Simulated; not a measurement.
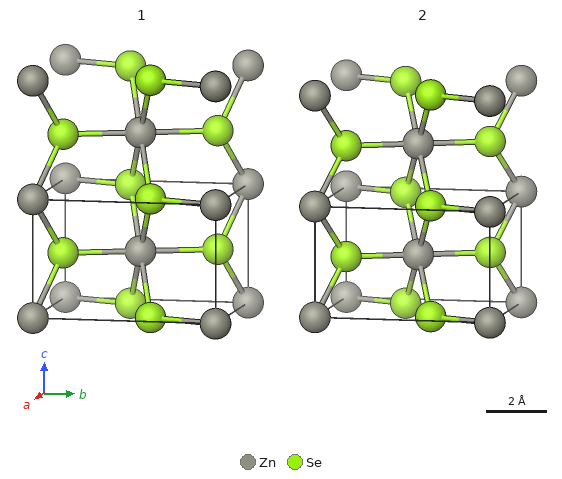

Two geometries of crystalline ZnSe2 (a generated structure, set up in Pnnm) (coarse preliminary run), drawn at one scale. One is the start of a relaxation, the other its converged end. A ball-and-stick model of the cell of the calculation, repeated 1 × 1 × 2 with one cell outlined, seen slightly off an axis.

These are results of DFT PBE, scalar-relativistic, plane waves, PAW, not measurements. (plane-wave cutoff 420 eV; k-point mesh 4 × 4 × 4; occupations gaussian; smearing width 0.1 eV; no spin polarisation; cell and atoms relaxed; force threshold 0.04 eV/Å; at most 70 steps)

**Which geometry has the lower energy?**

Structure 1 is the relaxed one. The largest moves relative to the cell, 0.12 Å, are those of Se atoms. Zn stays in place. The volume changes by +15.5 %, with a 5.001 → 5.170 Å (+3.4 %), b 6.071 → 6.338 Å (+4.4 %), c 3.796 → 4.061 Å (+7.0 %). Among the contacts that change: Se–Zn 2.493 → 2.658 Å, Se–Zn 2.527 → 2.682 Å, Se–Se 2.535 → 2.403 Å. Bond angles that change, for instance: Zn–Se–Zn 120.9° → 117.5°, Zn–Se–Se 106.9° → 109.7°. The space group stays Pnnm (No. 58). After 3 accepted moves (4 points after the start) the energy has fallen by 0.823 eV per cell of the calculation. The largest force component goes from 1.1 to 0.038 eV/Å. Pressure: 10.08 GPa at the start and −0.02 GPa at the end. The SCF was repeated once at an unchanged geometry on a basis and grid sized afresh for the cell, which shifted the energy by 5.1 meV per cell of the calculation at most.

The PBE cell relaxation behind this (6 atoms in its input) took 59 s (wall time) on one thread of Intel Xeon at 2.7 GHz, with a peak memory of 0.5 GiB. Launch command: `dft run input.yaml --threads 1 --pin off --max-ram 2560MiB --backend cpu --events-out ev --progress --plain --runs-dir out`. The host was shared, so the time is rough. The program was a development build.
